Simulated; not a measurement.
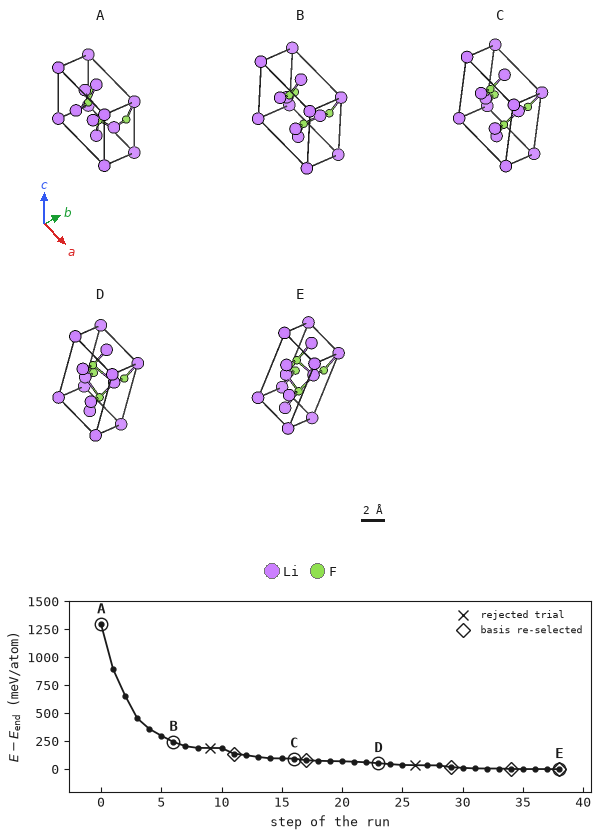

Frames of a relaxation of a crystal of Li₃F₂ (a generated structure, set up in C2) (coarse preliminary run), marked on the history of the run. Style: ball-and-stick. Shown: the conventional cell (2 times the calculation's cell), slightly off an axis. Lengths and directions refer to the drawn axes.

Method: DFT PBE, scalar-relativistic, plane waves, PAW. (plane-wave cutoff 420 eV; k-point mesh 6 × 6 × 6; occupations gaussian; smearing width 0.1 eV; no spin polarisation; cell and atoms relaxed; force threshold 0.04 eV/Å; at most 70 steps)

Q: What happens along the run?

A: The largest moves relative to the cell, 1.51 Å, are those of Li atoms. Largest moves by element: Li 1.51 Å, F 0.72 Å. The volume changes by −5.5 %, with a 5.905 → 3.856 Å (−34.7 %), b 5.905 → 4.744 Å (−19.7 %), c 4.594 → 6.630 Å (+44.3 %), β 130.0° → 106.9°. Among the contacts that change: Li–Li 1.724 → 4.131 Å, F–Li 3.238 → 1.973 Å, Li–Li 1.816 → 2.705 Å, F–Li 1.724 → 2.172 Å. New near contacts form: F–Li (3.24 → 1.97 Å). Among the angles between lasting bonds that change: Li–F–Li 60.1° → 164.9°, F–Li–F 138.7° → 173.8°, Li–F–Li 132.5° → 100.4°. The space group (tolerance 0.01 Å) goes from C2 (No. 5) to Fmm2 (No. 42). The energy falls by 1295 meV per atom in 31 accepted moves (38 points after the start). Largest force component: 6.2 eV/Å at the start, 0.0023 eV/Å at the end. The pressure goes from 21.58 to 0.05 GPa. The line search rejected the trial steps at points 9, 26 of the run, counted from 0. The SCF was repeated 5 times at an unchanged geometry on a basis and grid sized afresh for the cell, which shifted the energy by 49.4 meV per atom at most. The run took 4.9 min on 1 thread of Arm Neoverse V2, on a shared host, peak memory 0.41 GiB. Energy changes below include the shifts from bases selected anew. From step 0 to 6: Li atoms move most (0.99 Å), volume +30.7 %, energy −1051 meV per atom. From step 6 to 16: F atoms move most (0.31 Å), volume −0.5 %, energy −149 meV per atom. From step 16 to 23: F atoms move most (0.15 Å), volume −19.2 %, energy −40.9 meV per atom. From step 23 to 38: F atoms move most (0.13 Å), volume −10.1 %, energy −53.6 meV per atom.

| step | E − E(0), meV/atom | largest force component, eV/Å | pressure, GPa | volume, Å³/atom | note |
| --- | --- | --- | --- | --- | --- |
| 0 | 0.00 | 6.1774 | 21.58 | 12.275 |  |
| 1 | -401.33 | 1.8952 | 12.91 | 13.331 |  |
| 2 | -637.83 | 1.2176 | 9.17 | 14.281 |  |
| 3 | -839.51 | 0.6582 | 4.67 | 15.636 |  |
| 4 | -934.40 | 0.5165 | 0.11 | 16.866 |  |
| 5 | -995.48 | 0.4334 | 0.26 | 16.522 |  |
| 6 | -1051.12 | 0.2699 | -0.59 | 16.048 |  |
| 7 | -1089.38 | 0.1788 | -0.50 | 15.343 |  |
| 8 | -1104.43 | 0.0324 | -0.68 | 14.552 |  |
| 9 | -1102.35 | 0.0510 | 0.91 | 14.322 | rejected |
| 10 | -1105.92 | 0.0150 | 0.02 | 14.430 |  |
| 11 | -1155.29 | 0.0332 | 3.90 | 14.430 | same geometry, new basis |
| 13 | -1185.25 | 0.0585 | 1.87 | 15.238 |  |
| 14 | -1197.32 | 0.0378 | 0.82 | 15.795 |  |
| 16 | -1200.39 | 0.0129 | 0.07 | 15.974 |  |
| 17 | -1214.61 | 0.0183 | 0.90 | 15.974 | same geometry, new basis |
| 19 | -1222.39 | 0.0252 | -0.26 | 15.900 |  |
| 20 | -1224.18 | 0.0308 | -0.24 | 15.370 |  |
| 22 | -1233.70 | 0.0514 | -0.43 | 13.611 |  |
| 23 | -1241.28 | 0.0826 | -0.53 | 12.911 |  |
| 25 | -1257.33 | 0.1065 | 0.84 | 11.344 |  |
| 26 | -1255.11 | 0.1654 | 1.54 | 10.694 | rejected |
| 28 | -1260.84 | 0.0055 | 0.00 | 11.204 |  |
| 29 | -1276.43 | 0.0056 | 1.84 | 11.204 | same geometry, new basis |
| 31 | -1287.95 | 0.0192 | 0.48 | 11.326 |  |
| 32 | -1289.02 | 0.0755 | 0.49 | 11.264 |  |
| 34 | -1292.93 | 0.0145 | 0.37 | 11.429 | same geometry, new basis |
| 35 | -1293.93 | 0.0038 | 0.22 | 11.504 |  |
| 37 | -1293.97 | 0.0022 | -0.02 | 11.606 |  |
| 38 | -1294.84 | 0.0023 | 0.05 | 11.606 | same geometry, new basis |
